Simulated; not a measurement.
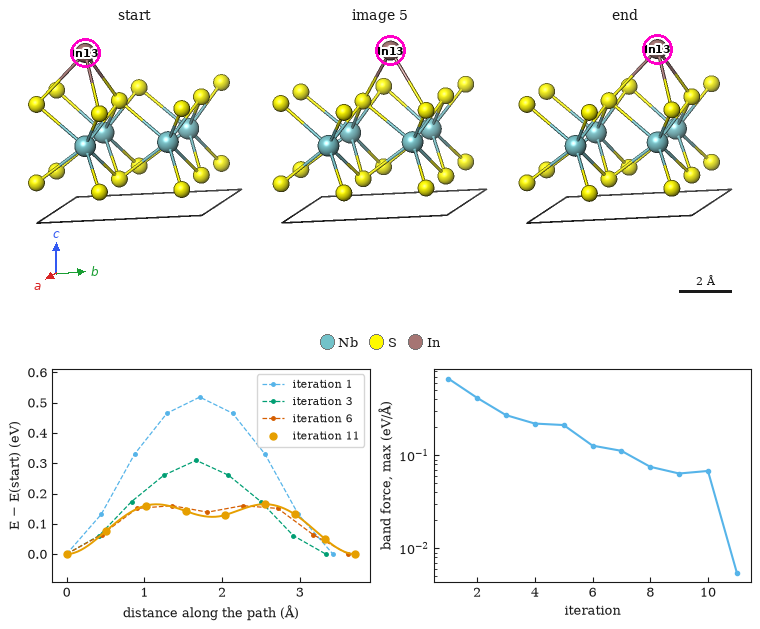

NEB run on In on 2H-NbS2 monolayer (13 atoms in the cell). Images are numbered from 0 (start) to 8 (end). The plot follows the band through its iterations. The picture is a ball-and-stick view of the simulation cell, with the vacuum cut short (origin moved), seen slightly off an axis. The moving atom is ringed, with any periodic copies. Bonds to atoms that aren't drawn are left out.

Theory: DFT PBE, scalar-relativistic, plane waves, PAW. Set-up: plane-wave cutoff 420 eV; k-point mesh 3 × 3 × 1; Gaussian smearing 0.15 eV; 7 movable images; climbing image; force threshold 0.05 eV/Å; iteration limit 65; starting path by image-dependent pair potential.

Judge this run.

Answer. The run is converged, with reservations. The band converged in 11 iterations. The largest component of the band force went from 0.67 to 0.0055 eV/Å. The climbing image converged on the top of the path. A check of its curvatures found one unstable direction (−0.43 eV/Å²), as a transition state must have. The first iteration put the highest image at 0.519 eV. The barrier is about 0.165 eV in both directions, with image 5 at the top; the ends have the same energy. The profile has 2 maxima (images 2, 5) with a dip at image 4 (+0.129 eV), so the process runs in steps.

Limits of the set-up: the cell has an odd number of electrons but was run without spin polarisation; the periodic images lie only 6.7 Å apart, so the values are limited by the cell's size.

Cost: 13 min on 2 threads of Intel(R) Xeon(R) Platinum 8488C (Sapphire Rapids), with other jobs on the host, peak memory 1.8 GiB.

PAW datasets: the set soft_1.
